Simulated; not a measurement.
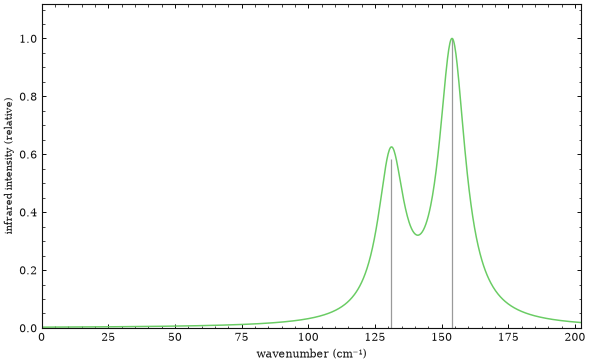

Plotted: infrared spectrum of the zone-centre phonons for CdS, space group P6_3/mmc (No. 194) (cell built by us, not taken from a database). Lines are broadened by Lorentzians of 12 cm⁻¹ full width; the spectrum is scaled to its strongest line. These are zero-field (TO) frequencies; inactive modes don't show.

Starting cell:
```
CELL_PARAMETERS angstrom
3.80919 0.00000 0.00000
-1.90460 3.29886 0.00000
0.00000 0.00000 6.36492
ATOMIC_POSITIONS crystal
Cd 0.00000 0.00000 0.00000
Cd 0.00000 0.00000 0.50000
S 0.33333 0.66667 0.25000
S 0.66667 0.33333 0.75000
```

Calculation: perturbation theory at the zone centre of a relaxed insulator, optical modes (intensities summed over a level), dielectric tensors and Born charges, a negative frequency is imaginary, spin-unpolarised plane waves. Level: PBEsol.

periodic directions 3; potentials PAW; wave cutoff 420 eV; k mesh 6×6×4.

### Which are the strongest infrared lines?

The strongest infrared line is at 154.0 cm⁻¹, followed by 131.1 (58 % of it).

Note: response not fully shown to be converged on the k mesh.

Timing: the PBEsol phonon run behind this took 3.7 min of wall time on 2 threads of Arm Neoverse V1, with a peak memory of 1.6 GiB. Launch command: `dft run input.yaml --threads 2 --pin off --max-ram 2211MiB --backend cpu --events-out ev --progress --plain --runs-dir out`. The host was shared with other jobs. The program was a development build.
